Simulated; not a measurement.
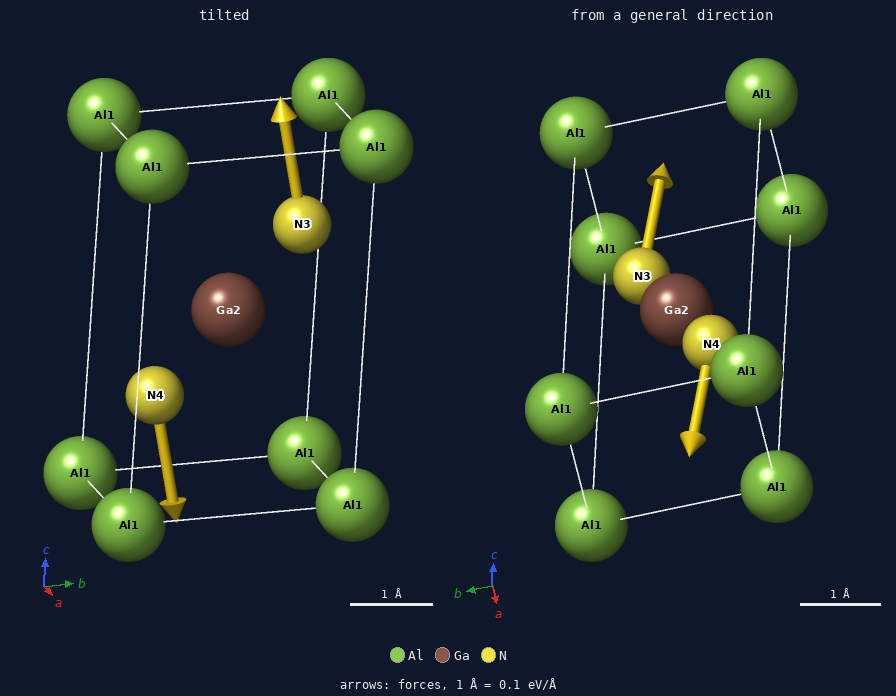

A spheres-only rendering, viewed slightly off an axis and from a general direction. The cell (the run's own, in a reduced setting) is outlined; an atom on or near a face, edge or corner is repeated at each equivalent position. The arrows are the computed forces on the atoms.

System: AlGaN$_{2}$. Calculation details: unnamed code, DFT, PBE, plane waves, PAW; 420 eV cutoff, k-points about 0.26 Å⁻¹ apart, Fermi-Dirac smearing of 0.02 eV, no spin polarisation.

### Has this structure been optimised to equilibrium?

No. The atoms still feel forces of up to about 0.13 eV/Å, above a usual threshold of 0.01 to 0.03 eV/Å.

### Which atom has the biggest force on it?

N3 and N4, about 0.13 eV/Å.

Source of the structure: a structure type filled with these elements by a generator (whether the compound takes this form wasn't checked). The cell was then strained or its atoms displaced on purpose. An electronic-structure calculation with the program was run on it.

Cost: the PBE single point behind this (4 atoms in its input) took 4.5 s (wall time) on 4 threads (processor not recorded). The program was a development build.
